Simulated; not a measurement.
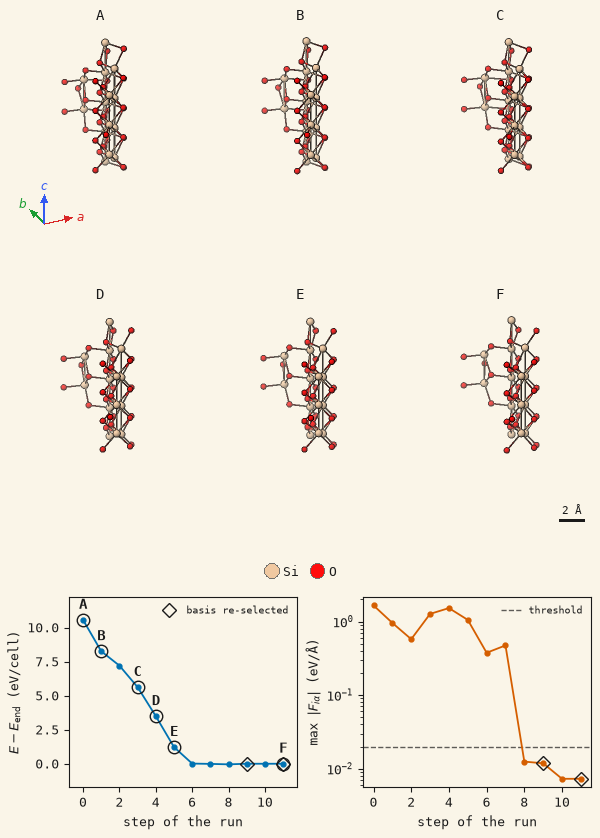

Frames of a relaxation of a wire of composition SiO$_{2}$, marked on the history of the run. A ball-and-stick model of the atoms within 5.8 Å of the atom that moves most (axes of the 3 repeat of the cell, with the vacuum cut short), seen from a free direction.

Case: (6,6) tube.

These are results of an electronic-structure code, DFT PBE, scalar-relativistic, plane waves, PAW, not measurements.

Input
```yaml
crystal:
  lattice:
    - [19.1, 0.0, 0.0]
    - [0.0, 19.4, 0.0]
    - [0.0, 0.0, 2.6982476736]
  atoms:
    - { symbol: Si, position: [0.7301081031, 0.5399468299, 0.5] }
    - { symbol: Si, position: [0.6789923294, 0.6478698347, 1.0] }
    - { symbol: Si, position: [0.5799157056, 0.7161712367, 0.5] }
    - { symbol: Si, position: [0.4594257329, 0.7265497304, 0.0] }
    - { symbol: Si, position: [0.3498076024, 0.6762244068, 0.5] }
    - { symbol: Si, position: [0.2804334035, 0.5786798957, 1.0] }
    - { symbol: Si, position: [0.2698918969, 0.4600531701, 0.5] }
    - { symbol: Si, position: [0.3210076706, 0.3521301653, 0.0] }
    - { symbol: Si, position: [0.4200842944, 0.2838287633, 0.5] }
    - { symbol: Si, position: [0.5405742671, 0.2734502696, 0.0] }
    - { symbol: Si, position: [0.6501923976, 0.3237755932, 0.5] }
    - { symbol: Si, position: [0.7195665965, 0.4213201043, 1.0] }
    - { symbol: O, position: [0.7646212152, 0.5948248501, 1.0] }
    - { symbol: O, position: [0.6810115719, 0.7123852964, 0.5] }
    - { symbol: O, position: [0.5489000241, 0.773037274, 1.0] }
    - { symbol: O, position: [0.4036857543, 0.7605291346, 0.5] }
    - { symbol: O, position: [0.2842788089, 0.6782124239, 1.0] }
    - { symbol: O, position: [0.2226741824, 0.5481438382, 0.5] }
    - { symbol: O, position: [0.2353787848, 0.4051751499, 1.0] }
    - { symbol: O, position: [0.3189884281, 0.2876147036, 0.5] }
    - { symbol: O, position: [0.4510999759, 0.226962726, 0.0] }
    - { symbol: O, position: [0.5963142457, 0.2394708654, 0.5] }
    - { symbol: O, position: [0.7157211911, 0.3217875761, 1.0] }
    - { symbol: O, position: [0.7773258176, 0.4518561618, 0.5] }
    - { symbol: O, position: [0.6857117677, 0.5, 0.0] }
    - { symbol: O, position: [0.6608311086, 0.5914199681, 0.5] }
    - { symbol: O, position: [0.5928558839, 0.6583440296, 1.0] }
    - { symbol: O, position: [0.5, 0.6828399363, 0.5] }
    - { symbol: O, position: [0.4071441161, 0.6583440296, 1.0] }
    - { symbol: O, position: [0.3391688914, 0.5914199681, 0.5] }
    - { symbol: O, position: [0.3142882323, 0.5, 1.0] }
    - { symbol: O, position: [0.3391688914, 0.4085800319, 0.5] }
    - { symbol: O, position: [0.4071441161, 0.3416559704, 1.0] }
    - { symbol: O, position: [0.5, 0.3171600637, 0.5] }
    - { symbol: O, position: [0.5928558839, 0.3416559704, 0.0] }
    - { symbol: O, position: [0.6608311086, 0.4085800319, 0.5] }
basis:
  ecutwfc: 420
kpoints:
  mp_grid: { grid: [1, 1, 17] }
hamiltonian:
  xc: pbe
scf:
  occupations: { method: gaussian, width: 0.05 }
output:
  forces: true
  stress: true
  eigenvalues: true
  populations: true
  write_density: true
  write_potential: true
  elf: true
  volumetric_format: npy
relax:
  adjacent_minimum: "off"
  f_tol: 0.02
  max_steps: 45
  cell: { fix: [a, b, alpha, beta, gamma], stress_tol: 0.03 }
```

Run as
```bash
dft run input.yaml --threads 8 --pin off --max-ram 18432MiB --backend cpu --events-out ev --progress --plain --runs-dir out
```

Question: Describe the path.

Answer: The largest moves relative to the structure's centre, 1.05 Å, are those of 24 atoms (O13, O14, O15, O16 and others). Largest moves by element: O 1.05 Å, Si 0.99 Å. Along the periodic axis the drawn cell goes c 8.095 → 7.774 Å (−4.0 %). Near-neighbour distances that change, for instance: Si11–O22 1.932 → 2.911 Å, Si11–Si12 2.675 → 3.071 Å, Si11–O23 1.841 → 1.675 Å, Si11–Si11 2.698 → 2.591 Å. Near contacts open: Si11–O22 (1.93 → 2.91 Å), Si12–O23 (1.93 → 2.91 Å), Si1–O24 (1.93 → 2.91 Å), Si2–O13 (1.93 → 2.91 Å). Among the angles between lasting bonds that change: Si1–O25–Si12 102.5° → 117.7°, Si1–O25–Si1 99.2° → 89.0°, Si1–O13–Si1 94.3° → 101.4°. The energy falls by 10.564 eV per cell of the calculation in 9 accepted moves (11 points after the start). The largest force component goes from 1.7 to 0.0073 eV/Å. At 2 points the geometry stayed and the basis and grid were re-selected for the new cell (energy shift of 45.5 meV per cell of the calculation at most each time). The run took 3.1 min on 8 threads of Intel(R) Xeon(R) 6975P-C (Granite Rapids) (shared host), peak memory 5.7 GiB. Energy changes below include the shifts from bases selected anew. From step 0 to 1: O atoms move most (0.17 Å), energy −2.306 eV per cell of the calculation. From step 1 to 3: O atoms move most (0.33 Å), energy −2.635 eV per cell of the calculation. From step 3 to 4: O atoms move most (0.19 Å), energy −2.131 eV per cell of the calculation. From step 4 to 5: O atoms move most (0.19 Å), energy −2.270 eV per cell of the calculation. From step 5 to 11: O atoms move most (0.24 Å), energy −1.223 eV per cell of the calculation.

| step | E − E(0), meV/atom | largest force component, eV/Å | note |
| --- | --- | --- | --- |
| 0 | 0.00 | 1.6556 |  |
| 1 | -64.05 | 0.9563 |  |
| 2 | -93.34 | 0.5756 |  |
| 3 | -137.23 | 1.2694 |  |
| 4 | -196.44 | 1.5233 |  |
| 5 | -259.48 | 1.0533 |  |
| 6 | -293.12 | 0.3760 |  |
| 7 | -293.77 | 0.4734 |  |
| 8 | -294.71 | 0.0125 |  |
| 9 | -293.44 | 0.0118 | same geometry, new basis |
| 10 | -293.49 | 0.0073 |  |
| 11 | -293.45 | 0.0073 | same geometry, new basis |
